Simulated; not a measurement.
Run report: Al, geometry relaxation

- system: Al (Im-3m, 1 atom in the cell)
- method: DFT, LDA, PAW with the program's default frozen-core files, scalar-relativistic, no spin polarisation

The structure was built on a prototype by a generator; it need not be a known phase. It belongs to a series of runs on one base structure; here: cell relaxed at zero pressure. Figures and captions count atoms from 1; the log counts them from 0 in places.

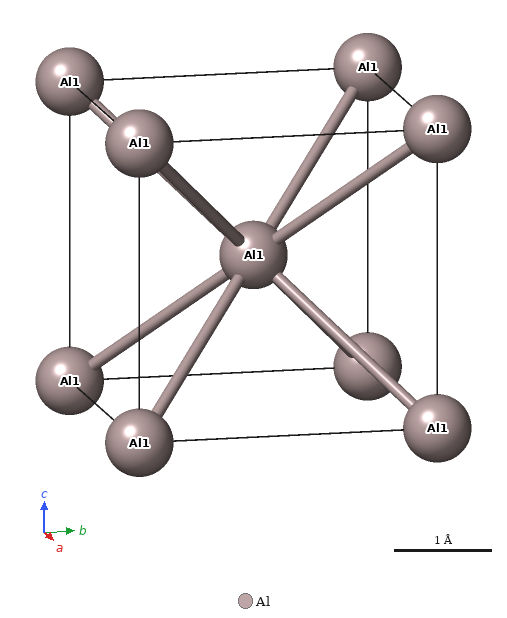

Fig. 1: The structure as given in the input (ball-and-stick view of the cell 2 times as large as that of the calculation, set on its symmetry axes, seen slightly off an axis; atoms are numbered from 1 in the order of the input). An atom can appear more than once, as a periodic image. Near neighbours in the periodic cell (some may lie outside the picture): Al has 8 Al at 2.74 Å.

## Input
```yaml
crystal:
  lattice:
    - [-1.5807257788, 1.5807257788, 1.5807257788]
    - [1.5807257788, -1.5807257788, 1.5807257788]
    - [1.5807257788, 1.5807257788, -1.5807257788]
  atoms:
    - { symbol: Al, position: [0.0, 0.0, 0.0] }
kpoints:
  mp_grid: { grid: [19, 19, 19] }
scf:
  occupations: { method: fermi_dirac, width: 0.08 }
hamiltonian:
  xc: lda
  pseudopotentials: { kind: paw }
output:
  forces: true
  stress: true
  write_density: true
  write_potential: true
  elf: true
  volumetric_format: npy
relax:
  f_tol: 0.005
  max_steps: 40
  cell: {}
```

Launch command:
```bash
dft run input.yaml --threads 1 --pin off --max-ram 2048MiB --backend cpu --events-out ev --progress --plain --runs-dir out
```

## The program's output
```
Engine: dft, aarch64-unknown-linux-gnu
Pseudopotentials: kind: paw
Pseudopotential: Al, paw, valence charge 3, recommended cutoff 420 eV (normal), Al.paw
Functional definition: SPW92
  exchange = slater_x
  correlation = pw_c
Crystal: 1 atoms, lattice volume = 15.799 Å³
Basis set: ecut = 420 eV, 321 PW (Γ)
Bands: 6, of which v1, the nominal top of the filled ones, is band 2 counted from 1 (1 counted from 0)
Symmetry: 48 space group operations
Space group: Im-3m (ITA 229), of the structure as read, at distance tolerance 2.5e-5 Å
k-points: 220 of 6859
Non-local potential: Al, projectors of the file, l = 0: 2, l = 1: 2, l = 2: 1
PAW form: soft (Blöchl's): semilocal exchange-correlation on the pseudo side does not see the compensation charge
PAW frozen core: Al, regenerated for the run's functional, and the local potential with it (the file was generated under x = pbe(κ = 0.804, μ = 0.2195149727645171), c = pbe(β = 0.06672455060314922))
PAW one-centre angular grid: Al, 110 points (default); XC on 64 Gauss nodes
Initial density: superposition of atomic densities (neutral atoms: chi_scale 0, normalization atom), corrected by the library's trained network
Initial wavefunctions: pseudopotential atomic-orbital guess
Functional: x = slater, c = lda
SCF iter   1: F=—  HF=-512.780963 eV  |F-HF|=—  |Δ(HF+E_count)|=         —  Δρ=3.08e-3  dr2=1.42e-3  ethr=1.77e-3  ⟨swp⟩=4.8  Hψ=11987  notcnv=0
preconditioner: auto → none  [metal: Δε(μ)=0.003 eV  Ē_g=13.520 eV  σ=0.080 eV  W_gap=0.01  n_scr=0 (ndim 8)  ℏωp=16.2 eV  f_vac=0.000  D(μ)=0.42/eV (n_scr^D=0)]
SCF iter   2: F=—  HF=-512.780490 eV  |F-HF|=—  |Δ(HF+E_count)|=   4.73e-4  Δρ=1.39e-3  dr2=2.81e-4  ethr=4.73e-5  ⟨swp⟩=1.0  Hψ=3081  notcnv=0
SCF iter   3: F=—  HF=-512.780379 eV  |F-HF|=—  |Δ(HF+E_count)|=   1.11e-4  Δρ=3.08e-5  dr2=5.34e-8  ethr=9.36e-6  ⟨swp⟩=2.0  Hψ=1574  notcnv=0
SCF iter   4: F=—  HF=-512.780379 eV  |F-HF|=—  |Δ(HF+E_count)|=   1.87e-8  Δρ=3.99e-6  dr2=5.75e-10  ethr=1.78e-9  ⟨swp⟩=1.2  Hψ=1320  notcnv=0
iter 5 did not close the SCF: its close was put off for the readings that it lacked (scf_convergence_deferred on its scf_iter line)
SCF iter   5: F=-512.780379 eV  HF=-512.780379 eV  |F-HF|=2.27e-13  |Δ(HF+E_count)|=  8.71e-10  Δρ=7.95e-8  dr2=3.59e-13  ethr=1.92e-11  ⟨swp⟩=2.0  Hψ=1593  notcnv=0
SCF iter   6: F=-512.780379 eV  HF=-512.780379 eV  |F-HF|=2.27e-13  |Δ(HF+E_count)|=  2.27e-13  Δρ=5.82e-9  dr2=1.57e-15  ethr=1.00e-12  ⟨swp⟩=2.5  Hψ=3717  notcnv=0
SCF 1 converged in 6 iterations: F = -512.780379 eV  dr2 = 1.57e-15
  greatest PAW one-centre occupation: 0.474 electrons in one spin orbital (limit 2), on the Al atom at site 0 (counted from 0), in its partial waves of l = 0
relax step   1: F+E_penalty+E_count = -512.78037904 eV  Δ(F+E_penalty+E_count) = +0.000e0 eV  max|allowed force component| = 0.000e0 eV/Å  Δτ_max = 0.0000 Å  P = +2.061 GPa  Ω = 15.799 Å³  (6 SCF iters, accepted)
Crystal: 1 atoms, lattice volume = 16.181 Å³
Initial density: handed on by an earlier stage of this run
Initial wavefunctions: those handed on with the density
iter 1 solved again at ethr=2.40e-6 eV; its pass at ethr=3.10e-3 eV (dr2=7.19e-5 eV) is discarded
SCF iter   1: F=—  HF=-512.782935 eV  |F-HF|=—  |Δ(HF+E_count)|=         —  Δρ=6.66e-4  dr2=7.99e-5  ethr=2.40e-6  ⟨swp⟩=2.4  Hψ=13711  notcnv=0
preconditioner: auto → none  [metal: Δε(μ)=0.027 eV  Ē_g=13.315 eV  σ=0.080 eV  W_gap=0.08  n_scr=0 (ndim 8)  ℏωp=16.0 eV  f_vac=0.000  D(μ)=0.42/eV (n_scr^D=0)]
SCF iter   2: F=—  HF=-512.782861 eV  |F-HF|=—  |Δ(HF+E_count)|=   7.35e-5  Δρ=3.14e-4  dr2=1.76e-5  ethr=2.40e-6  ⟨swp⟩=1.0  Hψ=1320  notcnv=0
SCF iter   3: F=-512.782838 eV  HF=-512.782838 eV  |F-HF|=1.72e-9  |Δ(HF+E_count)|=   2.28e-5  Δρ=5.53e-6  dr2=3.16e-9  ethr=3.33e-9  ⟨swp⟩=5.3  Hψ=4810  notcnv=0
SCF 2 converged in 3 iterations: F = -512.782838 eV  dr2 = 3.16e-9
relax step   2: F+E_penalty+E_count = -512.78283849 eV  Δ(F+E_penalty+E_count) = -2.459e-3 eV  max|allowed force component| = 0.000e0 eV/Å  Δτ_max = 0.0000 Å  P = +0.149 GPa  Ω = 16.181 Å³  energy of the carried Pulay correction = -1.297e-4 eV  (3 SCF iters, dr2 threshold 1.00e-7 eV, accepted)
Crystal: 1 atoms, lattice volume = 16.212 Å³
iter 1 solved again at ethr=1.27e-8 eV; its pass at ethr=3.10e-3 eV (dr2=3.81e-7 eV) is discarded
SCF iter   1: F=—  HF=-512.782844 eV  |F-HF|=—  |Δ(HF+E_count)|=         —  Δρ=4.95e-5  dr2=4.25e-7  ethr=1.27e-8  ⟨swp⟩=2.4  Hψ=12885  notcnv=0
preconditioner: auto → none  [metal: Δε(μ)=0.028 eV  Ē_g=13.298 eV  σ=0.080 eV  W_gap=0.09  n_scr=0 (ndim 8)  ℏωp=16.0 eV  f_vac=0.000  D(μ)=0.42/eV (n_scr^D=0)]
SCF iter   2: F=—  HF=-512.782843 eV  |F-HF|=—  |Δ(HF+E_count)|=   4.66e-7  Δρ=2.36e-5  dr2=9.45e-8  ethr=1.27e-8  ⟨swp⟩=1.0  Hψ=1320  notcnv=0
SCF iter   3: F=-512.782843 eV  HF=-512.782843 eV  |F-HF|=2.61e-12  |Δ(HF+E_count)|=   1.45e-7  Δρ=4.50e-7  dr2=2.24e-11  ethr=1.85e-9  ⟨swp⟩=5.4  Hψ=3529  notcnv=0
SCF 3 converged in 3 iterations: F = -512.782843 eV  dr2 = 2.24e-11
relax step   3: F+E_penalty+E_count = -512.78284297 eV  Δ(F+E_penalty+E_count) = -4.480e-6 eV  max|allowed force component| = 0.000e0 eV/Å  Δτ_max = 0.0000 Å  P = +0.006 GPa  Ω = 16.212 Å³  energy of the carried Pulay correction = -1.400e-4 eV  (3 SCF iters, dr2 threshold 5.56e-8 eV, accepted)
Initial wavefunctions: pseudopotential atomic-orbital guess (no wavefunctions were taken with the density)
iter 1 solved again at ethr=3.54e-10 eV; its pass at ethr=3.10e-3 eV (dr2=1.06e-8 eV) is discarded
SCF iter   1: F=—  HF=-512.783011 eV  |F-HF|=—  |Δ(HF+E_count)|=         —  Δρ=1.97e-5  dr2=5.62e-9  ethr=3.54e-10  ⟨swp⟩=3.3  Hψ=16375  notcnv=0
SCF iter   2: F=—  HF=-512.783011 eV  |F-HF|=—  |Δ(HF+E_count)|=   2.72e-8  Δρ=9.94e-6  dr2=1.41e-9  ethr=1.87e-10  ⟨swp⟩=1.0  Hψ=1320  notcnv=0
SCF iter   3: F=-512.783011 eV  HF=-512.783011 eV  |F-HF|=1.25e-12  |Δ(HF+E_count)|=   9.35e-9  Δρ=1.65e-7  dr2=1.62e-12  ethr=1.00e-12  ⟨swp⟩=3.2  Hψ=4608  notcnv=0
SCF 4 converged in 3 iterations: F = -512.783011 eV  dr2 = 1.62e-12
relax step   4: F+E_penalty+E_count = -512.78301124 eV  Δ(F+E_penalty+E_count) = -1.683e-4 eV  max|allowed force component| = 0.000e0 eV/Å  Δτ_max = 0.0000 Å  P = +0.029 GPa  Ω = 16.212 Å³  stress off target by 2.88e-2 GPa  SCF on the basis re-selected at this cell (its energy is not comparable with the rows above)  (3 SCF iters)
```

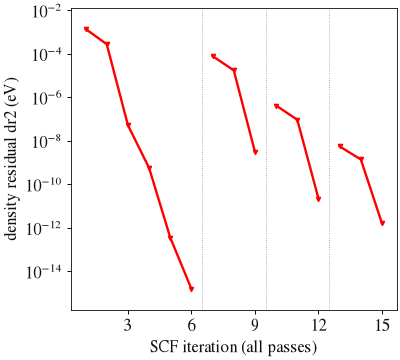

Fig. 2: Convergence of the self-consistent field: density residual dr2 against the SCF iteration. The dotted lines part the SCF passes of the relaxation: geometry steps, rejected trials and re-solves on a re-selected basis. The passes take 6, 3, 3 and 3 iterations.

```
basis re-selected at this cell: Δ(F+E_penalty+E_count) = -1.683e-4 eV, ΔP = +0.023 GPa vs the last step (what re-selecting the basis moved, of the pressure what is left beyond the Pulay correction that the steps carried, after the strain that the cell walked since its last selection, with what the two solves' SCF thresholds leave and, on support functions, any second-order correction that the steps lacked; it is no measure of the basis error at this ecutwfc). This SCF's stress stands 2.88e-2 GPa from its target on what of the cell is left free (relax.cell.stress_tol is 5.00e-2 GPa) and its largest allowed force component is 0.00e0 eV/Å (relax.f_tol is 5.00e-3 eV/Å): within both
SCF converged after 3 iterations
Free energy (F): -512.783011 eV
Harris-Foulkes:  -512.783011 eV  (|F-HF|=1.25e-12)
Internal energy: -512.774236 eV  (E = F + TS)
E sigma→0 (E₀):  -512.778624 eV
Entropy (-TS):   -0.008775 eV (-8.775 meV/atom)
Fermi energy:    7.933586 eV
--- Per-component energies (eV) ---
  E_band       = 10.476591
  E_kinetic    = 23.038680
  E_local      = 9.559449  (includes V_loc(G=0)·N_el)
  E_nonlocal   = 11.187971
  E_hartree    = 0.064202
  E_xc         = -39.447669
  E_vxc        = -29.422426  (∫ρ·V_xc dr)
  E_paw        = -443.279779  (= ΣΔE_a)
  E_vpaw       = -4.015484  (= ΣTr[D̂ρ^β])
  E_aug_tail   = -0.000004  (compensation charges beyond the density's cutoff)
  E_ewald      = -73.952803
  E_core_change = 0.055717  (= ΣΔE_core)
  E_smearing   = -0.008775  (= −TS)
  E_closure    = 0.000000  (closes the sum)
  Σ components = -512.783011   (vs F -512.783011, Δ=0.00e0)
--- Forces (eV/Å), atoms counted from 1 ---
  atom   1  Al    -0.00000000    -0.00000000    -0.00000000
  max |Σ_I F_I| component: 1.75e-32 eV/Å
--- Stress (GPa, compression-positive) ---
        0.028819      -0.000000       0.000000
       -0.000000       0.028819       0.000000
       -0.000000       0.000000       0.028819
  P = ⅓ Tr σ = 0.0288 GPa (0.288 kbar)
--- Band table (eV; the first three rows and the last of 220) ---
  k-point 0: bands = ["-3.2942", "21.0822", "21.0822", "21.0822", "22.6054", "22.6054"]
  k-point 1: bands = ["-3.2137", "20.0682", "20.4754", "20.7671", "22.2756", "23.0349"]
  k-point 2: bands = ["-2.9725", "18.1231", "19.5589", "20.0393", "21.5495", "22.6407"]
  k-point 219: bands = ["8.9944", "9.8322", "9.8322", "10.9704", "11.6078", "13.7305"]
--- Relaxed structure (3 steps of the walk, 3 accepted, 1 SCFs on fresh bases) ---
  F+E_penalty+E_count = -512.78301124 eV   max|allowed force component| = 0.000e0 eV/Å   (the final SCF, on the basis selected at the relaxed cell)
  cell:  # Å, volume = 16.2117 Å³
    - [-1.5943717701372921, 1.5943717701372921, 1.5943717701372921]
    - [1.5943717701372921, -1.5943717701372921, 1.5943717701372921]
    - [1.5943717701372921, 1.5943717701372921, -1.5943717701372921]
  atoms:
    - { symbol: Al, position: [0.0, 0.0, 0.0] }
```

## File v_z.tsv
```
# z_ang	v_es[eV]	v_tot[eV]
# format = dft-planar-average/11
# xc	lda
# density_cutoff_ev	1680
# datasets	Al=:simpson_from_first_knot:soft:shift=-2310594
# lattice	-1.594371770	1.594371770	1.594371770
# lattice	1.594371770	-1.594371770	1.594371770
# lattice	1.594371770	1.594371770	-1.594371770
# sites	1
# site	13	0.000000000	0.000000000	0.000000000
0.000000	6.513909e-1	-1.056634e1
0.138077	6.793405e-1	-1.047585e1
0.276153	7.830126e-1	-1.018489e1
0.414230	1.031857e0	-9.639981e0
0.552307	1.545090e0	-8.772756e0
0.690383	2.427644e0	-7.557316e0
0.828460	3.657181e0	-6.082815e0
0.966537	5.018824e0	-4.574162e0
1.104613	6.188637e0	-3.322558e0
1.242690	6.919285e0	-2.549171e0
1.380766	7.153677e0	-2.301567e0
1.518843	6.919285e0	-2.549171e0
1.656920	6.188637e0	-3.322558e0
1.794996	5.018824e0	-4.574162e0
1.933073	3.657181e0	-6.082815e0
2.071150	2.427644e0	-7.557316e0
2.209226	1.545090e0	-8.772756e0
2.347303	1.031857e0	-9.639981e0
2.485380	7.830126e-1	-1.018489e1
2.623456	6.793405e-1	-1.047585e1
```

## Trajectory as extended XYZ (Å, eV, eV/Å), 4 frames, from step=1 to step=4
```
1
Lattice="-1.5807 1.5807 1.5807 1.5807 -1.5807 1.5807 1.5807 1.5807 -1.5807" Properties=species:S:1:pos:R:3:forces:R:3 step=1 energy=-512.78038 pressure_GPa=2.06
Al    0.0000    0.0000    0.0000    0.0000   0.0000   0.0000
1
Lattice="-1.5934 1.5934 1.5934 1.5934 -1.5934 1.5934 1.5934 1.5934 -1.5934" Properties=species:S:1:pos:R:3:forces:R:3 step=2 energy=-512.78284 pressure_GPa=0.15
Al    0.0000    0.0000    0.0000    0.0000   0.0000   0.0000
1
Lattice="-1.5944 1.5944 1.5944 1.5944 -1.5944 1.5944 1.5944 1.5944 -1.5944" Properties=species:S:1:pos:R:3:forces:R:3 step=3 energy=-512.78284 pressure_GPa=0.01
Al    0.0000    0.0000    0.0000    0.0000   0.0000   0.0000
1
Lattice="-1.5944 1.5944 1.5944 1.5944 -1.5944 1.5944 1.5944 1.5944 -1.5944" Properties=species:S:1:pos:R:3:forces:R:3 step=4 energy=-512.78301 pressure_GPa=0.03
Al    0.0000    0.0000    0.0000    0.0000   0.0000   0.0000
```

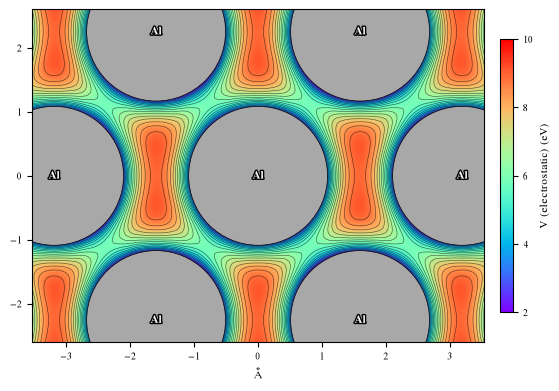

Fig. 3: Electrostatic potential (local pseudopotential plus Hartree) felt by an electron on the (011) plane of the conventional cell. Grey discs, where drawn, cover atomic cores. The section cuts through Al sites. Outside the cores the potential energy rises away from the atoms and is highest about 1.6 Å from the nearest atoms; outside the discs it spans about 7 eV, and its zero is arbitrary. Core electrons are frozen (PAW), so the fields are smoothed inside the atomic spheres.

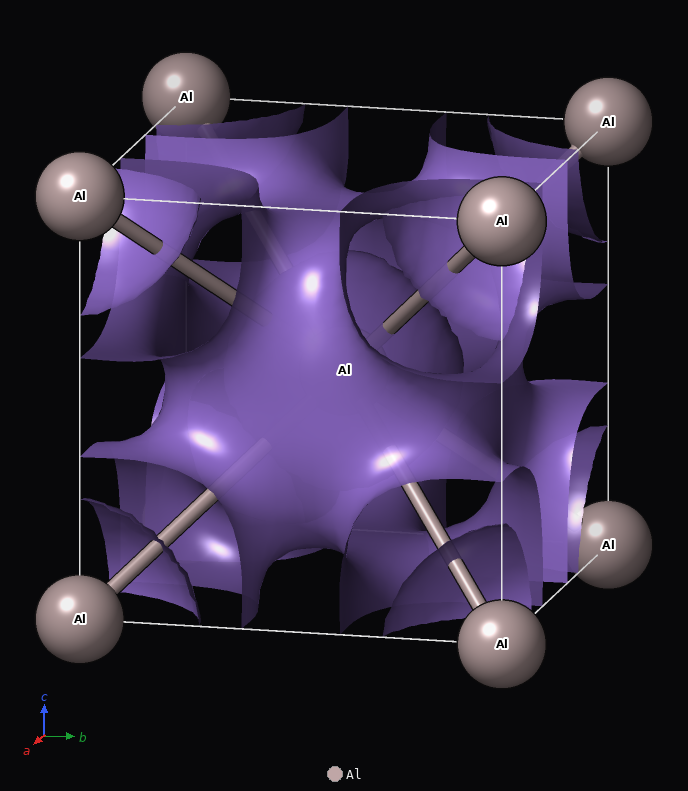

Fig. 4: Isosurface of the electron localisation function at 0.5 (purple), seen slightly off an axis. Core shells and regions of very low density are left out. Sticks mark near contacts. The outline is the cell set on symmetry axes. Along the contacts the grid gives the following. Al–Al (2.76 Å): the ELF peaks at about 0.65 between the atoms.

## Key numbers

| quantity | value |
| --- | --- |
| outcome | converged |
| space group (tolerance 0.01 Å) | Im-3m (229) |
| electrons treated | 3 |
| free energy | −512.7830 eV |
| Fermi energy | 7.934 eV |
| pressure | 0.03 GPa |
| final volume | 16.21 Å³ |
| largest force (length of the vector) at the end | under 0.001 eV/Å |
| final cell | a = 2.762 Å, b = 2.762 Å, c = 2.762 Å, α = 109.47°, β = 109.47°, γ = 109.47° |
| hardware | 1 thread of Arm Neoverse V1, 24 GiB of memory available, shared host |
| wall time | 5.9 s |
| peak memory | 0.28 GiB |
